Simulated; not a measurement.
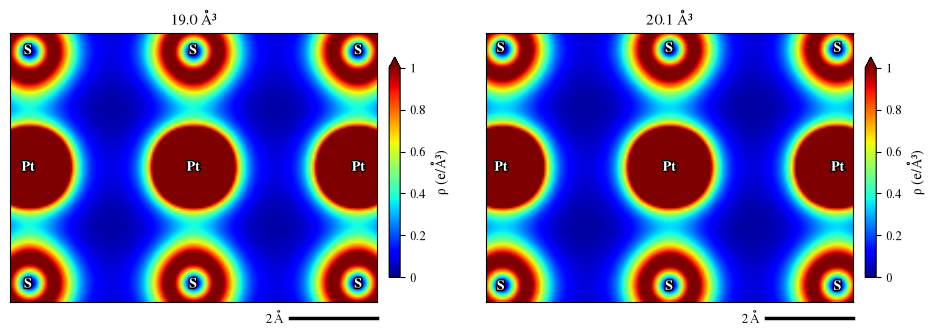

PtS. The valence charge density (pseudo) of cells scaled evenly to different volumes (given per atom above each panel), on the (11̄0) plane of each (indices in the axes of the cell below), at one length scale and on one colour scale.

A generated structure, not necessarily the stable one; built by placing these elements on a known structure type.

The calculation used Kohn-Sham DFT of a periodic cell, PBE, built-in PAW.

The density is the valence pseudo-density of a PAW calculation; it isn't the true density close to the nuclei.

The largest cell:

```
Pt S
1.0
     0.00000    2.71987    2.71987
     2.71987    0.00000    2.71987
     2.71987    2.71987    0.00000
Pt S
1 1
Direct
  0.50000 0.50000 0.50000
  0.00000 0.00000 0.00000
```

| volume (Å³/atom) | Pt–S contact in the plane (Å) | ρ at its midpoint (e/Å³) | pressure (GPa) | 
| --- | --- | --- | --- |
| 18.98 | 2.668 | 0.376 | −16.1 | 
| 19.36 | 2.685 | ? | ? | 
| 20.12 | 2.720 | 0.340 | −18.9 | 

### What values belong in the row with question marks?

Over the known rows ln ρ falls by 1.94 per Å of Pt–S distance (the line through the two), which gives 0.364 e/Å³ at 2.685 Å; the calculation gives 0.363 e/Å³. For the pressure, a straight line in volume between the neighbouring rows gives −17.0 GPa; the calculation gives −17.2.

Cost: 3 timed runs behind this (PBE single point; inputs of 2 atoms) needed 1.1 to 1.2 s of wall time each, on one thread of Intel Xeon at 2.3 GHz. Launch command: `dft run input.yaml --threads 1 --pin off --max-ram 3584MiB --backend cpu --events-out ev --progress --plain --runs-dir out`. The hosts were shared, and the program was a development build.
